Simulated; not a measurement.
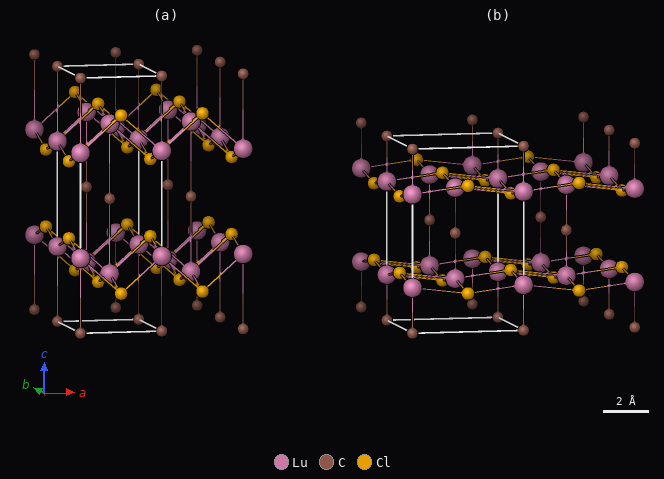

The structure of a crystal of Lu2CCl2 (built on the Li2PdO2-71 type type) before (left) and after (right) a relaxation, at one scale.

Style: ball-and-stick. Shown: the conventional cell (2 times the calculation's cell), repeated 2 × 2 × 1 with one cell outlined, slightly off an axis. Lengths and directions refer to the drawn axes.

Computed with DFT, PBEsol, plane waves, PAW. Settings: plane-wave cutoff 420 eV; k-point mesh 8 × 8 × 8; occupations fermi dirac; smearing width 0.03 eV; no spin polarisation; cell and atoms relaxed; force threshold 0.01 eV/Å; at most 120 steps.

> Summarise the run.

The run was cut off at its time limit before it had confirmed the relaxation, so the last structure need not be the relaxed one. The largest moves relative to the cell, 0.48 Å, are those of Cl atoms. Largest moves by element: Cl 0.48 Å, Lu 0.39 Å. C stays in place. The drawn cell changes as follows: a 3.761 → 5.139 Å (+36.6 %), b 4.681 → 5.209 Å (+11.3 %), c 11.586 → 8.364 Å (−27.8 %); the volume changes by +9.8 %. Near-neighbour distances that change, for instance: C–Lu 3.404 → 2.065 Å, Lu–Lu 3.169 → 3.659 Å, Cl–Lu 2.426 → 2.632 Å, Cl–Lu 2.505 → 2.590 Å. Bond angles that change, for instance: Cl–Lu–Cl 97.3° → 165.6°, Lu–Cl–Lu 97.3° → 165.6°, Cl–Lu–Cl 149.4° → 163.5°. The space group stays Immm (No. 71). The energy falls by 1113 meV per atom in 14 geometry steps. The largest force component goes from 1.6 to 0.011 eV/Å. The pressure goes from 8.49 to −0.05 GPa. The run took 9.2 min on 2 threads of Intel(R) Xeon(R) Processor @ 2.50GHz (Skylake/Cascade Lake) (shared host), peak memory 0.62 GiB.
